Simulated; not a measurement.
# Geometry relaxation of GdSi (part 1 of 2)

The run: geometry relaxation of GdSi (Cmcm, 4 atoms in the cell). Method and program: DFT PBE+U, scalar-relativistic, plane waves, PAW, Ueff = 6 eV on Gd f, spin-polarised.

The structure was built on a prototype by a generator; it need not be a known phase. It belongs to a series of runs on one base structure; here: volume × 1.040. Figures and captions count atoms from 1; the log counts them from 0 in places.

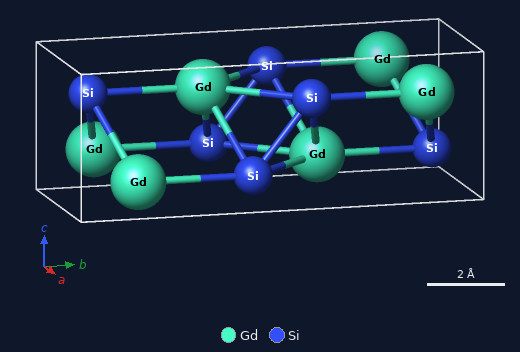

Figure 1. The input geometry (ball-and-stick view of the cell 2 times as large as that of the calculation, set on its symmetry axes, seen slightly off an axis). An atom can appear more than once, as a periodic image.

## Input file
```yaml
crystal:
  lattice:
    - [2.1768287783, -5.4428098629, 0.0]
    - [2.1768287783, 5.4428098629, 0.0]
    - [0.0, 0.0, 3.9323344852]
  atoms:
    - { symbol: Gd, position: [0.8580351072, 0.1419648928, 0.25], spin: 7.89 }
    - { symbol: Gd, position: [0.1419648928, 0.8580351072, 0.75], spin: 7.89 }
    - { symbol: Si, position: [0.5726864379, 0.4273135621, 0.25] }
    - { symbol: Si, position: [0.4273135621, 0.5726864379, 0.75] }
basis:
  ecutwfc: 420
  ecutrho_ratio: 4
kpoints:
  mp_grid: { grid: [8, 8, 8] }
hamiltonian:
  xc: pbe
  hubbard:
    sites:
      - { species: Gd, l: f, u_eff: 6.0, starting_ns: start.occupation_matrices }
    ns_hold: { iters: 6 }
scf:
  occupations: { method: gaussian, width: 0.05 }
  lower_state_search: "off"
output:
  forces: true
  stress: true
  eigenvalues: true
  populations: true
  write_density: true
  write_potential: true
  elf: true
  volumetric_format: npy
magnetization:
  spin_polarized: true
relax:
  f_tol: 0.01
  max_steps: 40
  cell: { stress_tol: 0.1, fix: [volume] }
```

Launched with:
```bash
dft run input.yaml --threads 2 --pin off --max-ram 2662MiB --backend cpu --events-out ev --progress --plain --runs-dir out
```

## Output
```
Gd: projections on atomic orbitals take those of the free atom [Kr 4d10] 4f7 5s2 5p6 5d1 6s2, of charge +0.00 (hamiltonian.pseudopotentials.projection_atoms); the dataset's partial waves leave at most 2.5e-4 of an orbital's norm unspanned inside its sphere
Si: projections on atomic orbitals take those of the free atom [Ne] 3s2 3p2, of charge +0.00 (hamiltonian.pseudopotentials.projection_atoms); the dataset's partial waves leave at most 6.1e-8 of an orbital's norm unspanned inside its sphere
hamiltonian.hubbard.sites[].starting_ns: atoms 0, 1 take their starting occupation matrices from start.occupation_matrices, whose run converged (SHA-256 )
Engine: dft, aarch64-unknown-linux-gnu
Pseudopotentials: kind: paw
Pseudopotential: Gd, paw, valence charge 18, recommended cutoff 420 eV (normal), Gd.paw
Pseudopotential: Si, paw, valence charge 4, recommended cutoff 420 eV (normal), Si.paw
Functional definition: PBE
  parameter kappa = 0.804
  parameter beta = 0.06672455060314922
  exchange = pbe_x(kappa = kappa, mu = beta*pi^2/3)
  correlation = pbe_c(beta = beta)
Crystal: 4 atoms, lattice volume = 93.181 Å³
Basis set: ecut = 420 eV, 1825 PW (Γ), exchange–correlation on 80×80×54 points (8 copies of the dense FFT grid, shifted against one another)
Bands: 36, of which v1, the nominal top of the filled ones, is band 22 counted from 1 (21 counted from 0)
Symmetry: 8 space group operations
Space group: Cmcm (ITA 63), of the structure as read, at distance tolerance 4.5e-5 Å
Magnetic group: BNS 63.457 (UNI 555), of the structure as read, at distance tolerance 4.5e-5 Å
k-points: 105 of 512
Non-local potential: Gd, projectors of the file, l = 0: 3, l = 1: 2, l = 2: 2, l = 3: 3
Non-local potential: Si, projectors of the file, l = 0: 2, l = 1: 2, l = 2: 2
PAW form: soft (Blöchl's): semilocal exchange-correlation on the pseudo side does not see the compensation charge
PAW one-centre angular grid: Gd, 590 points (default); XC on 64 Gauss nodes
PAW one-centre angular grid: Si, 110 points (default); XC on 64 Gauss nodes
Initial density: superposition of atomic densities (chi_scale 0.1, normalization cell)
Starting moments: Σ|m| = 15.78 μB on 2 of 4 sites
Initial wavefunctions: pseudopotential atomic-orbital guess
Functional: x = pbe(κ = 0.804, μ = 0.2195149727645171), c = pbe(β = 0.06672455060314922)
SCF iter   1: F=—  HF=-19934.506194 eV  |F-HF|=—  |Δ(HF+E_count)|=         —  Δρ=2.30e-1 (↑1.77e-1 ↓2.30e-1)  dr2=4.29e0  dr2_m=3.51e1  M=15.604 μB ∫|m|=15.792 μB  β_m=1.00  ethr=3.10e-3  ⟨swp⟩=6.3  Hψ=33713  notcnv=0
preconditioner: auto → Kerker (q_TF=auto, 2.408 Å⁻¹)  [metal: Δε(μ)=0.007 eV  Ē_g=12.927 eV  σ=0.050 eV  W_gap=0.07  n_scr=26 (ndim 8)  ℏωp=24.3 eV  f_vac=0.000  D(μ)=1.86/eV (n_scr^D=8)]
spin=Collinear: Kerker preconditioning applied to the charge; magnetization (m = ρ↑ − ρ↓) channel mixes plain (no charge-response kernel on spin).
SCF iter   2: F=—  HF=-19928.242852 eV  |F-HF|=—  |Δ(HF+E_count)|=    6.26e0  Δρ=3.52e-2 (↑1.24e-2 ↓3.52e-2)  dr2=1.88e0  dr2_m=2.78e-1  M=15.177 μB ∫|m|=15.405 μB  β_m=0.30  ethr=3.10e-3  ⟨swp⟩=2.6  Hψ=18567  notcnv=0  defer=371
SCF iter   3: F=—  HF=-19934.179512 eV  |F-HF|=—  |Δ(HF+E_count)|=    5.94e0  Δρ=1.77e-2 (↑1.71e-2 ↓1.77e-2)  dr2=1.55e-1  dr2_m=2.36e-1  M=15.132 μB ∫|m|=15.383 μB  β_m=1.00  ethr=3.10e-3  ⟨swp⟩=3.2  Hψ=17285  notcnv=0  defer=382
SCF iter   4: F=—  HF=-19936.129170 eV  |F-HF|=—  |Δ(HF+E_count)|=    1.95e0  Δρ=2.56e-3 (↑2.56e-3 ↓2.38e-3)  dr2=1.45e-2  dr2_m=7.54e-4  M=14.985 μB ∫|m|=15.230 μB  β_m=0.30  ethr=3.53e-4  ⟨swp⟩=3.9  Hψ=19609  notcnv=0  defer=382
SCF iter   5: F=—  HF=-19937.625712 eV  |F-HF|=—  |Δ(HF+E_count)|=    1.50e0  Δρ=2.67e-3 (↑2.15e-3 ↓2.67e-3)  dr2=1.01e-2  dr2_m=1.30e-3  M=14.966 μB ∫|m|=15.204 μB  β_m=0.30  ethr=3.29e-5  ⟨swp⟩=2.6  Hψ=16659  notcnv=0  defer=382
SCF iter   6: F=—  HF=-19938.327226 eV  |F-HF|=—  |Δ(HF+E_count)|=   7.02e-1  Δρ=1.50e-3 (↑1.50e-3 ↓1.38e-3)  dr2=2.61e-4  dr2_m=1.58e-3  M=14.950 μB ∫|m|=15.180 μB  β_m=0.30  ethr=2.29e-5  ⟨swp⟩=2.5  Hψ=15312  notcnv=0  defer=382
SCF iter   7: F=—  HF=-19938.670877 eV  |F-HF|=—  |Δ(HF+E_count)|=   3.44e-1  Δρ=1.48e-3 (↑1.27e-3 ↓1.48e-3)  dr2=4.30e-4  dr2_m=1.44e-3  M=14.941 μB ∫|m|=15.165 μB  β_m=0.30  ethr=5.94e-7  ⟨swp⟩=3.2  Hψ=18354  notcnv=0  defer=382
Mixer restart at iter 7: flushing history
SCF iter   8: F=—  HF=-19938.843135 eV  |F-HF|=—  |Δ(HF+E_count)|=         —  Δρ=1.69e-3 (↑1.69e-3 ↓1.00e-3)  dr2=4.50e-4  dr2_m=1.51e-3  M=14.932 μB ∫|m|=15.152 μB  β_m=0.30  ethr=5.94e-7  ⟨swp⟩=2.9  Hψ=17064  notcnv=0  defer=382
SCF iter   9: F=—  HF=-19938.928331 eV  |F-HF|=—  |Δ(HF+E_count)|=   8.52e-2  Δρ=1.27e-3 (↑1.27e-3 ↓9.68e-4)  dr2=1.00e-4  dr2_m=1.06e-3  M=14.926 μB ∫|m|=15.143 μB  β_m=0.30  ethr=5.94e-7  ⟨swp⟩=2.0  Hψ=13779  notcnv=0  defer=382
SCF iter  10: F=—  HF=-19938.971408 eV  |F-HF|=—  |Δ(HF+E_count)|=   4.31e-2  Δρ=1.02e-3 (↑1.02e-3 ↓8.62e-4)  dr2=4.14e-5  dr2_m=7.54e-4  M=14.921 μB ∫|m|=15.136 μB  β_m=0.30  ethr=2.28e-7  ⟨swp⟩=2.0  Hψ=13806  notcnv=0  defer=382
Mixer restart at iter 10: flushing history
spin-set hold released at iteration 10 (site moments contracting): the magnetisation degrees of freedom join the quasi-Newton model from the next iteration; the mixer history was flushed
SCF iter  11: F=—  HF=-19938.992947 eV  |F-HF|=—  |Δ(HF+E_count)|=   2.15e-2  Δρ=8.42e-4 (↑8.42e-4 ↓7.30e-4)  dr2=2.79e-5  dr2_m=5.24e-4  M=14.917 μB ∫|m|=15.130 μB  β_m=0.65  ethr=9.41e-8  ⟨swp⟩=2.0  Hψ=13970  notcnv=0  defer=382
SCF iter  12: F=—  HF=-19939.014809 eV  |F-HF|=—  |Δ(HF+E_count)|=   2.19e-2  Δρ=2.92e-4 (↑2.92e-4 ↓1.52e-4)  dr2=3.41e-5  dr2_m=3.93e-5  M=14.905 μB ∫|m|=15.111 μB  β_m=0.74  ethr=6.33e-8  ⟨swp⟩=3.0  Hψ=18329  notcnv=0  defer=382
SCF iter  13: F=—  HF=-19939.014831 eV  |F-HF|=—  |Δ(HF+E_count)|=   2.24e-5  Δρ=7.70e-5 (↑4.37e-5 ↓7.70e-5)  dr2=5.02e-6  dr2_m=2.81e-6  M=14.903 μB ∫|m|=15.108 μB  β_m=0.79  ethr=6.33e-8  ⟨swp⟩=2.0  Hψ=11747  notcnv=0  defer=380
SCF iter  14: F=—  HF=-19939.014839 eV  |F-HF|=—  |Δ(HF+E_count)|=   8.02e-6  Δρ=4.25e-5 (↑4.25e-5 ↓3.23e-5)  dr2=3.69e-6  dr2_m=7.48e-7  M=14.901 μB ∫|m|=15.105 μB  β_m=0.72  ethr=1.14e-8  ⟨swp⟩=2.0  Hψ=11627  notcnv=0  defer=380
SCF iter  15: F=—  HF=-19939.014841 eV  |F-HF|=—  |Δ(HF+E_count)|=   1.28e-6  Δρ=2.01e-5 (↑1.76e-5 ↓2.01e-5)  dr2=1.23e-6  dr2_m=1.97e-7  M=14.901 μB ∫|m|=15.104 μB  β_m=0.86  ethr=8.39e-9  ⟨swp⟩=2.5  Hψ=10944  notcnv=0  defer=380
iter 16 did not close the SCF: its close was put off until two iterations running show no level that it waits for move by more than its bar (scf_convergence_deferred on its scf_iter line)
SCF iter  16: F=-19939.014842 eV  HF=-19939.014842 eV  |F-HF|=2.33e-8  |Δ(HF+E_count)|=   9.97e-7  Δρ=4.14e-6 (↑3.97e-6 ↓4.14e-6)  dr2=8.29e-8  dr2_m=6.84e-9  M=14.900 μB ∫|m|=15.103 μB  β_m=0.93  ethr=2.27e-10  ⟨swp⟩=16.2  Hψ=60597  notcnv=0
iter 17 did not close the SCF: its close was put off until two iterations running show no level that it waits for move by more than its bar (scf_convergence_deferred on its scf_iter line)
SCF iter  17: F=-19939.014842 eV  HF=-19939.014842 eV  |F-HF|=1.60e-9  |Δ(HF+E_count)|=   3.10e-8  Δρ=6.67e-7 (↑6.67e-7 ↓6.55e-7)  dr2=3.19e-9  dr2_m=4.06e-11  M=14.900 μB ∫|m|=15.103 μB  β_m=0.97  ethr=1.88e-10  ⟨swp⟩=6.7  Hψ=43182  notcnv=0
SCF iter  18: F=-19939.014842 eV  HF=-19939.014842 eV  |F-HF|=5.09e-11  |Δ(HF+E_count)|=  5.02e-10  Δρ=1.79e-7 (↑1.79e-7 ↓1.74e-7)  dr2=4.24e-11  dr2_m=2.16e-11  M=14.900 μB ∫|m|=15.103 μB  ethr=7.26e-12  ⟨swp⟩=5.4  Hψ=37724  notcnv=0
SCF 1 converged in 18 iterations: F = -19939.014842 eV  dr2 = 4.24e-11
  greatest PAW one-centre occupation: 0.998 electrons in one spin orbital (limit 2), on the Gd atom at site 1 (counted from 0), in its partial waves of l = 0
relax step   1: F+E_penalty+E_count = -19939.01484171 eV  Δ(F+E_penalty+E_count) = +0.000e0 eV  max|allowed force component| = 3.677e-2 eV/Å  Δτ_max = 0.0000 Å  P = -3.084 GPa  Ω = 93.181 Å³  fix = [volume]  reactions: volume -3.084 GPa  (18 SCF iters, accepted)
Basis set: ecut = 420 eV, 1829 PW (Γ), exchange–correlation on 80×80×54 points (8 copies of the dense FFT grid, shifted against one another)
Initial density: handed on by an earlier stage of this run
Starting moments: Σ|m| = 15.78 μB on 2 of 4 sites; this step starts from the density that it was given
Initial wavefunctions: those handed on with the density
iter 1 solved again at ethr=3.41e-6 eV; its pass at ethr=3.10e-3 eV (dr2=1.50e-3 eV) is discarded
SCF iter   1: F=—  HF=-19939.001197 eV  |F-HF|=—  |Δ(HF+E_count)|=         —  Δρ=7.44e-3 (↑5.98e-3 ↓7.44e-3)  dr2=1.54e-3  dr2_m=3.84e-2  M=14.892 μB ∫|m|=15.095 μB  β_m=0.30  ethr=3.41e-6  ⟨swp⟩=2.7  Hψ=36604  notcnv=0
preconditioner: auto → Kerker (q_TF=auto, 2.408 Å⁻¹)  [metal: Δε(μ)=0.011 eV  Ē_g=13.518 eV  σ=0.050 eV  W_gap=0.12  n_scr=26 (ndim 8)  ℏωp=24.3 eV  f_vac=0.000  D(μ)=1.60/eV (n_scr^D=8)]
spin=Collinear: Kerker preconditioning applied to the charge; magnetization (m = ρ↑ − ρ↓) channel mixes plain (no charge-response kernel on spin).
SCF iter   2: F=—  HF=-19939.007478 eV  |F-HF|=—  |Δ(HF+E_count)|=   6.28e-3  Δρ=5.37e-3 (↑4.38e-3 ↓5.37e-3)  dr2=8.66e-4  dr2_m=2.03e-2  M=14.891 μB ∫|m|=15.094 μB  β_m=0.65  ethr=3.41e-6  ⟨swp⟩=2.0  Hψ=9274  notcnv=0
SCF iter   3: F=—  HF=-19939.014774 eV  |F-HF|=—  |Δ(HF+E_count)|=   7.30e-3  Δρ=1.06e-4 (↑1.06e-4 ↓7.68e-5)  dr2=6.15e-5  dr2_m=3.10e-6  M=14.888 μB ∫|m|=15.091 μB  β_m=0.81  ethr=1.97e-6  ⟨swp⟩=2.0  Hψ=14487  notcnv=0
SCF iter   4: F=—  HF=-19939.014759 eV  |F-HF|=—  |Δ(HF+E_count)|=   1.52e-5  Δρ=2.81e-5 (↑2.81e-5 ↓2.66e-5)  dr2=9.68e-6  dr2_m=1.37e-7  M=14.888 μB ∫|m|=15.090 μB  β_m=0.91  ethr=1.40e-7  ⟨swp⟩=2.4  Hψ=9516  notcnv=0
SCF iter   5: F=—  HF=-19939.014757 eV  |F-HF|=—  |Δ(HF+E_count)|=   1.67e-6  Δρ=1.71e-5 (↑1.71e-5 ↓9.01e-6)  dr2=1.18e-6  dr2_m=3.59e-8  M=14.887 μB ∫|m|=15.090 μB  β_m=0.79  ethr=2.20e-8  ⟨swp⟩=2.2  Hψ=10961  notcnv=0
SCF iter   6: F=—  HF=-19939.014757 eV  |F-HF|=—  |Δ(HF+E_count)|=   4.64e-7  Δρ=7.84e-6 (↑7.84e-6 ↓5.26e-6)  dr2=3.40e-7  dr2_m=7.67e-9  M=14.887 μB ∫|m|=15.089 μB  β_m=0.79  ethr=2.67e-9  ⟨swp⟩=2.1  Hψ=11951  notcnv=0
SCF iter   7: F=-19939.014757 eV  HF=-19939.014757 eV  |F-HF|=3.14e-8  |Δ(HF+E_count)|=   9.42e-8  Δρ=1.96e-6 (↑1.96e-6 ↓1.84e-6)  dr2=4.14e-8  dr2_m=4.41e-10  M=14.887 μB ∫|m|=15.089 μB  ethr=1.92e-10  ⟨swp⟩=7.8  Hψ=49894  notcnv=0
SCF 2 converged in 7 iterations: F = -19939.014757 eV  dr2 = 4.14e-8
relax step   2: F+E_penalty+E_count = -19939.01475653 eV  Δ(F+E_penalty+E_count) = +8.518e-5 eV  max|allowed force component| = 4.495e-2 eV/Å  Δτ_max = 0.0111 Å  P = -3.009 GPa  Ω = 93.181 Å³  energy of the carried Pulay correction = -3.240e-18 eV  fix = [volume]  (7 SCF iters, dr2 threshold 8.45e-8 eV, rejected (line search))
iter 1 solved again at ethr=1.02e-6 eV; its pass at ethr=3.10e-3 eV (dr2=4.49e-4 eV) is discarded
SCF iter   1: F=—  HF=-19939.010880 eV  |F-HF|=—  |Δ(HF+E_count)|=         —  Δρ=4.12e-3 (↑3.31e-3 ↓4.12e-3)  dr2=4.58e-4  dr2_m=1.17e-2  M=14.891 μB ∫|m|=15.093 μB  β_m=0.30  ethr=1.02e-6  ⟨swp⟩=2.8  Hψ=36261  notcnv=0
preconditioner: auto → Kerker (q_TF=auto, 2.408 Å⁻¹)  [metal: Δε(μ)=0.019 eV  Ē_g=13.516 eV  σ=0.050 eV  W_gap=0.21  n_scr=26 (ndim 8)  ℏωp=24.3 eV  f_vac=0.000  D(μ)=1.63/eV (n_scr^D=8)]
spin=Collinear: Kerker preconditioning applied to the charge; magnetization (m = ρ↑ − ρ↓) channel mixes plain (no charge-response kernel on spin).
SCF iter   2: F=—  HF=-19939.012805 eV  |F-HF|=—  |Δ(HF+E_count)|=   1.92e-3  Δρ=2.97e-3 (↑2.42e-3 ↓2.97e-3)  dr2=2.57e-4  dr2_m=6.20e-3  M=14.891 μB ∫|m|=15.094 μB  β_m=0.65  ethr=1.02e-6  ⟨swp⟩=2.0  Hψ=9227  notcnv=0
SCF iter   3: F=—  HF=-19939.015041 eV  |F-HF|=—  |Δ(HF+E_count)|=   2.24e-3  Δρ=5.88e-5 (↑5.88e-5 ↓4.21e-5)  dr2=1.83e-5  dr2_m=9.47e-7  M=14.893 μB ∫|m|=15.095 μB  β_m=0.82  ethr=5.83e-7  ⟨swp⟩=2.0  Hψ=12225  notcnv=0
SCF iter   4: F=—  HF=-19939.015036 eV  |F-HF|=—  |Δ(HF+E_count)|=   4.96e-6  Δρ=1.44e-5 (↑1.40e-5 ↓1.44e-5)  dr2=2.81e-6  dr2_m=3.70e-8  M=14.893 μB ∫|m|=15.096 μB  β_m=0.91  ethr=4.15e-8  ⟨swp⟩=2.4  Hψ=9286  notcnv=0
SCF iter   5: F=—  HF=-19939.015036 eV  |F-HF|=—  |Δ(HF+E_count)|=   4.30e-7  Δρ=4.61e-6 (↑4.61e-6 ↓4.26e-6)  dr2=2.41e-7  dr2_m=2.21e-9  M=14.893 μB ∫|m|=15.096 μB  β_m=0.95  ethr=6.39e-9  ⟨swp⟩=2.1  Hψ=8865  notcnv=0
SCF iter   6: F=—  HF=-19939.015036 eV  |F-HF|=—  |Δ(HF+E_count)|=   3.82e-8  Δρ=1.70e-6 (↑1.70e-6 ↓9.13e-7)  dr2=7.47e-9  dr2_m=3.59e-10  M=14.894 μB ∫|m|=15.096 μB  β_m=0.84  ethr=5.48e-10  ⟨swp⟩=2.4  Hψ=10951  notcnv=0
SCF iter   7: F=—  HF=-19939.015036 eV  |F-HF|=—  |Δ(HF+E_count)|=   3.98e-9  Δρ=7.16e-7 (↑7.16e-7 ↓3.89e-7)  dr2=1.01e-9  dr2_m=7.85e-11  M=14.894 μB ∫|m|=15.096 μB  β_m=0.84  ethr=1.70e-11  ⟨swp⟩=2.0  Hψ=12172  notcnv=0
Mixer restart at iter 7: flushing history
SCF iter   8: F=—  HF=-19939.015036 eV  |F-HF|=—  |Δ(HF+E_count)|=         —  Δρ=1.84e-7 (↑1.69e-7 ↓1.84e-7)  dr2=1.30e-10  dr2_m=3.75e-12  M=14.894 μB ∫|m|=15.096 μB  β_m=0.84  ethr=2.29e-12  ⟨swp⟩=2.0  Hψ=12180  notcnv=0
SCF iter   9: F=-19939.015036 eV  HF=-19939.015036 eV  |F-HF|=0.00e0  |Δ(HF+E_count)|=  6.95e-10  Δρ=1.03e-7 (↑9.39e-8 ↓1.03e-7)  dr2=4.94e-11  dr2_m=1.13e-12  M=14.894 μB ∫|m|=15.096 μB  ethr=1.00e-12  ⟨swp⟩=6.7  Hψ=31389  notcnv=0
SCF 3 converged in 9 iterations: F = -19939.015036 eV  dr2 = 4.94e-11
relax step   3: F+E_penalty+E_count = -19939.01503589 eV  Δ(F+E_penalty+E_count) = -1.942e-4 eV  max|allowed force component| = 8.285e-4 eV/Å  Δτ_max = 0.0050 Å  P = -3.051 GPa  Ω = 93.181 Å³  energy of the carried Pulay correction = +2.333e-16 eV  fix = [volume]  reactions: volume -3.051 GPa  (9 SCF iters, accepted)
Initial wavefunctions: pseudopotential atomic-orbital guess (no wavefunctions were taken with the density)
iter 1 solved again at ethr=2.34e-7 eV; its pass at ethr=3.10e-3 eV (dr2=1.03e-4 eV) is discarded
```

The PBE+U fixed-volume relaxation behind this (4 atoms in its input) took 2.3 min of wall time on 2 threads of Arm Neoverse V2, with a peak memory of 1 GiB. The host was shared, and the program was a development build.
